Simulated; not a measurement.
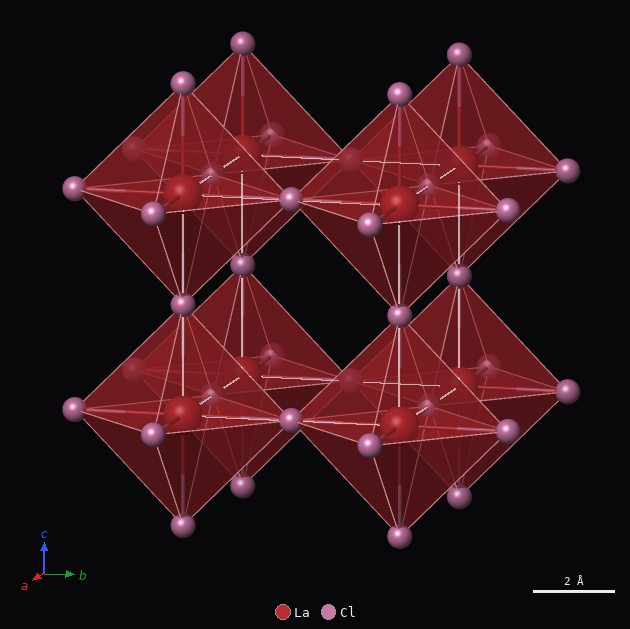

View slightly off an axis, drawn as a polyhedral model. The wireframe shows the conventional unit cell. Some neighbours outside the box are added.

LaCl$_{3}$, ReO₃ type, space group Pm-3m (No. 221), a = 5.591 Å, b = 5.591 Å, c = 5.591 Å, α = 90.00°, β = 90.00°, γ = 90.00°. The model was built from a structure type filled with these elements by a generator (whether the compound takes this form wasn't checked). Earlier steps of the study, as a rule a relaxation of our own, may have changed the cell and positions, so they can lie some per cent off the listed ones. It went into a calculation with the program.

This one geometry was computed with an electronic-structure code (DFT, plane waves, PAW) at six levels of theory: r2SCAN, PBE with spin-orbit coupling, PBE, HSE06, PBEsol and LDA.

Which level gives the highest pressure at this volume, and what does that say about its equilibrium volume?

Answer. Highest: r2SCAN (-0.1 GPa), PBE with spin-orbit coupling (0.0 GPa), PBE (0.0 GPa) and HSE06 (-0.2 GPa), which points to the largest equilibrium volume. Lowest, with the smallest volume: LDA (-2.1 GPa). Levels within 0.5 GPa of each other can't be told apart.

How does the band gap change with the level of theory?

Answer. PBE with spin-orbit coupling: a gap of 4.00 eV on the k-mesh; LDA: a gap of 4.02 eV on the k-mesh; PBEsol: a gap of 4.12 eV on the k-mesh; PBE: a gap of 4.13 eV on the k-mesh; r2SCAN: a gap of 4.78 eV on the k-mesh; HSE06: a gap of 5.67 eV on the k-mesh.

Collect the results in a table.

Answer.
| level | cutoff (eV) | k-mesh of the run's cell | gap (eV) | pressure (GPa) |
| --- | --- | --- | --- | --- |
| r2SCAN | 500 | 6×6×6 | 4.78 | -0.1 |
| PBE with spin-orbit coupling | 420 | 6×6×6 | 4.00 | 0.0 |
| PBE | 420 | 6×6×6 | 4.13 | 0.0 |
| HSE06 | 420 | 4×4×4 | 5.67 | -0.2 |
| PBEsol | 420 | 6×6×6 | 4.12 | -1.1 |
| LDA | 420 | 6×6×6 | 4.02 | -2.1 |

Gaps are taken on the k-mesh, the band path or extra points of each run.

Wall-clock times with 4 atoms in the input: PBE single point, 2.1 s; LDA single point, 2.6 s; PBEsol single point, 2.6 s; r2SCAN single point, 8.5 s; PBE single point with spin-orbit coupling, 22 s; HSE06 single point, 44 s. They ran on 2 threads of Arm Neoverse V2. Launch command: `dft run input.yaml --threads 2 --pin off --max-ram 2662MiB --backend cpu --events-out ev --progress --plain --runs-dir out`. Each time covers all that its run computed. The hosts were shared, and the program was a development build.
